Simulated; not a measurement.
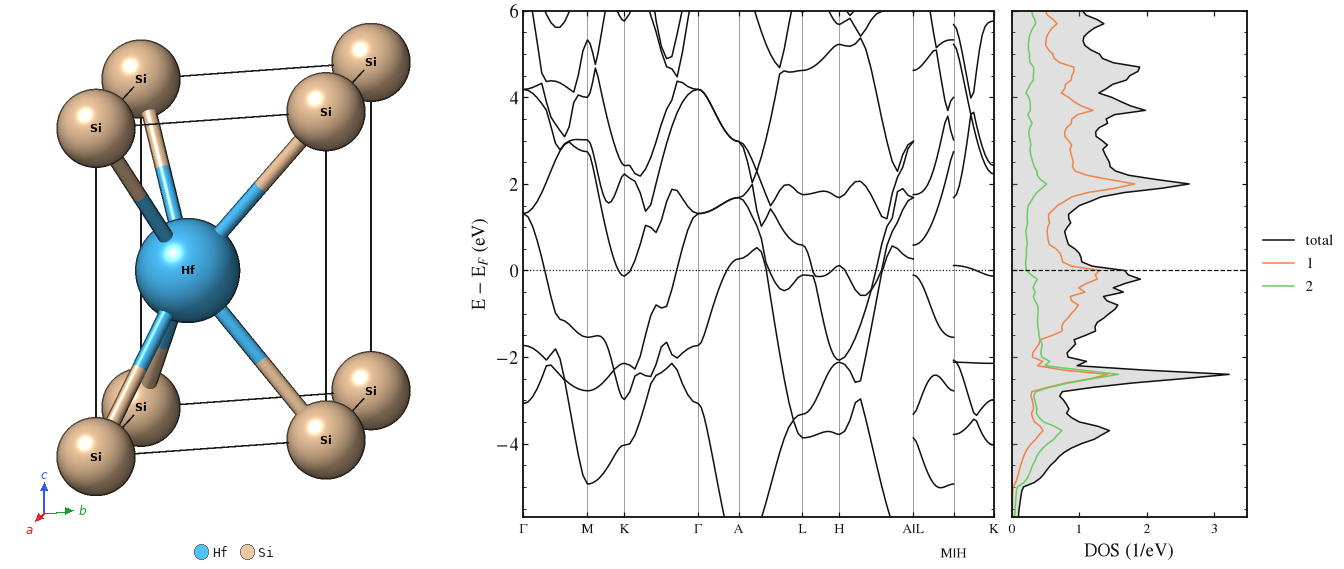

Band structure and density of states, beside the structure. Energies are counted from the Fermi level. The partial curves are projected on Löwdin-orthogonalised atomic shells.

Calculation on HfSi, space group P-6m2 (No. 187), 2 atoms in the cell.

Level of theory: DFT PBE, scalar-relativistic, plane waves, PAW, no spin polarisation, 24×24×14 k mesh, Gaussian smearing of 0.1 eV.

**Assign each number in the legend. The candidates: Hf 5d, Si 3p.**

1 is Hf 5d; 2 is Si 3p.

**Is there a gap at the Fermi level?**

A metal: 3 bands cross the Fermi level along this path.

The structure is an invented one, so it need not be a known or stable phase. Spin-orbit coupling is left out, which matters for Hf.

A run of the PBE single point behind this (2 atoms in its input) took 87 s (wall time) on one thread of Arm Neoverse V1, with a peak memory of 0.66 GiB. The host was shared, and the program was a development build.
